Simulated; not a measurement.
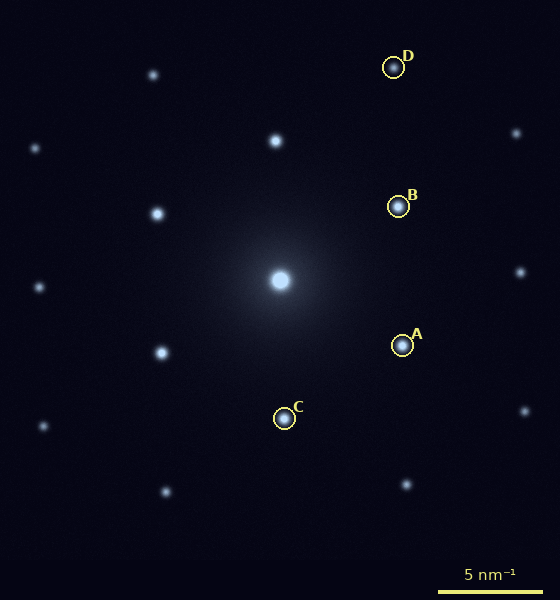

Computed electron diffraction pattern, 200 kV, single scattering only, B = 0.5 Å². The zone axis points towards the electron source and the pattern is seen from the source side.

Nb, space group Fm-3m (No. 225), a = 4.220 Å. Structure: coordinates from a relaxation with the program, DFT, PBE, plane waves (420 eV) with PAW, scalar-relativistic; the starting structure was generated, so it need not be a known form of this composition.

```tsv
atom	site	symmetry	x	y	z
Nb	4a	m-3m	0.0000	0.0000	0.0000
```

Spot A is indexed -2 0 2 and spot B 0 -2 2.

What are the indices of the remaining marked spots?

Answer. C = A − B = -2 2 0 (d = 1.492 Å). D = −A + 2B = 2 -4 2 (d = 0.861 Å).

Find the zone axis.

Answer. The cross product of A and B is parallel to [111]; every spot obeys hu + kv + lw = 0.

What are the spacings of A and B and the angle between them?

Answer. d(A) = 1.492 Å, d(B) = 1.492 Å, and the angle is 60.0°.

A run of the PBE relaxation behind this took 3.7 s on 2 threads of AMD EPYC 9R45 (Zen 5), with a peak memory of 0.34 GiB. Command: `dft run input.yaml --threads 2 --pin off --max-ram 6144MiB --backend cpu --events-out ev --progress --plain --runs-dir out`. The host was shared, and the program was a development build.
